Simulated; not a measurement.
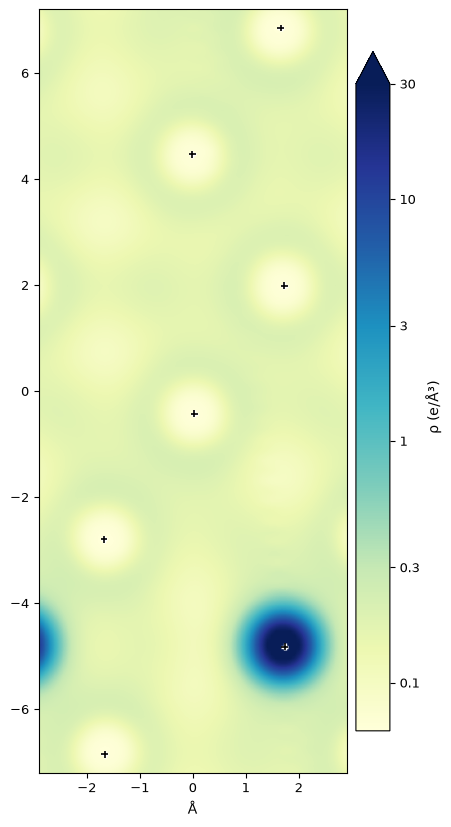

The valence charge density (pseudo) on a plane through atoms (crosses mark nuclei in the plane).

Computed with DFT PBE, scalar-relativistic, plane waves, PAW.

Candidates:
A. Al$_{2}$Ga$_{3}$As$_{5}$, a = 4.06 Å, b = 4.06 Å, c = 28.70 Å, α = 90.00°, β = 90.00°, γ = 90.00°. Space group I-4m2; a structure generated by program, which may or may not match a known phase.
B. Al$_{5}$Cu, a = 5.11 Å, b = 2.95 Å, c = 13.82 Å, α = 90.00°, β = 97.42°, γ = 90.00°. Space group Cm; a structure generated by program, which may or may not match a known phase; changed on purpose from its base cell (volume × 1.10, shape and atoms relaxed); computed pressure about −6 GPa in this cell; computed without spin polarisation.
C. Be$_{5}$ZnTe$_{6}$, a = 4.06 Å, b = 4.06 Å, c = 17.32 Å, α = 90.00°, β = 90.00°, γ = 90.00°. Space group P-4m2; a structure generated by program, which may or may not match a known phase.

### Which system is this?

Candidate B: Al$_{5}$Cu on the (010) plane of the conventional cell, which holds Al and Cu. Al–Al (2.91 Å): the density is about 0.19 e/Å³ at the midpoint. Al–Al (2.96 Å): the density is about 0.18 e/Å³ at the midpoint.

Wall time of the runs: PBE fixed-volume relaxation (6 atoms), 75 s; PBE single point (2 runs, 10 to 12 atoms), 2.1 to 5 min each. They ran on 4 threads of Arm Neoverse V2 or Intel Xeon Platinum 8259CL (Skylake/Cascade Lake). The times give a sense of scale, and aren't a controlled comparison. The hosts were shared, so the times are rough. The program was a development build.
